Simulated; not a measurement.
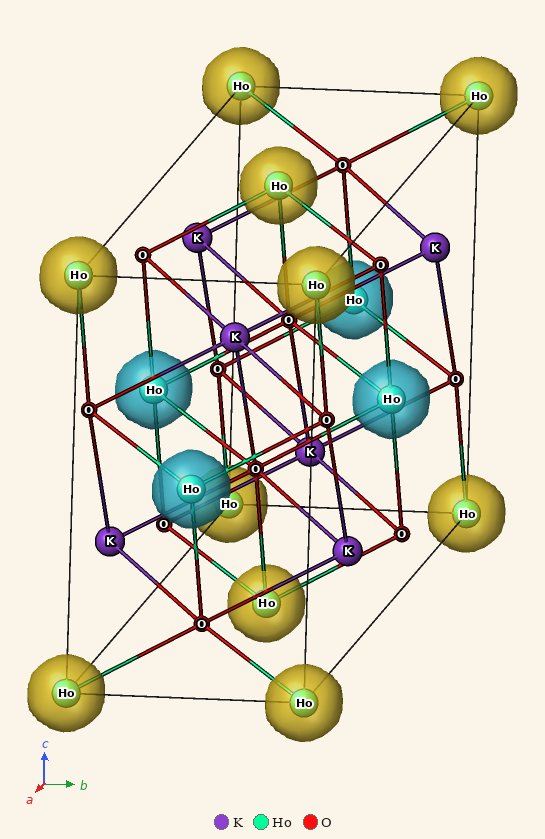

Figure 1: KHoO$_{2}$. Isosurfaces of the spin density (up minus down) at +1.5 (yellow) and −1.5 e/Å³ (cyan), seen slightly off an axis. Sticks mark near contacts.

Space group R-3m; started from the NaFeO2 prototype, which need not be the ambient phase; the SCF solution may not be the lowest one; Hubbard U of 6 eV on Ho f only; spin-polarised.

Theory: DFT PBE+U, scalar-relativistic, plane waves, PAW.

Core electrons are frozen (PAW), and the valence fields are smoothed inside the atomic spheres.

Where is the spin, and how is it ordered?

Answer. The spin density sits on Ho: +3.9 μB (×2) and −3.9 μB (×2) in one cell of 16 atoms: antiferromagnetic in this solution, which needn't be the ground state, with some nearest magnetic neighbours parallel and some opposed. The cell of the calculation (8 atoms) carries 0.0 μB of net spin moment.

Cost: the run behind this (8 atoms in its input, 3 SCF iterations) took 61 s on 2 threads of Arm Neoverse V2, with a peak memory of 2 GiB. The host was shared, so the time is rough. The program was a development build.
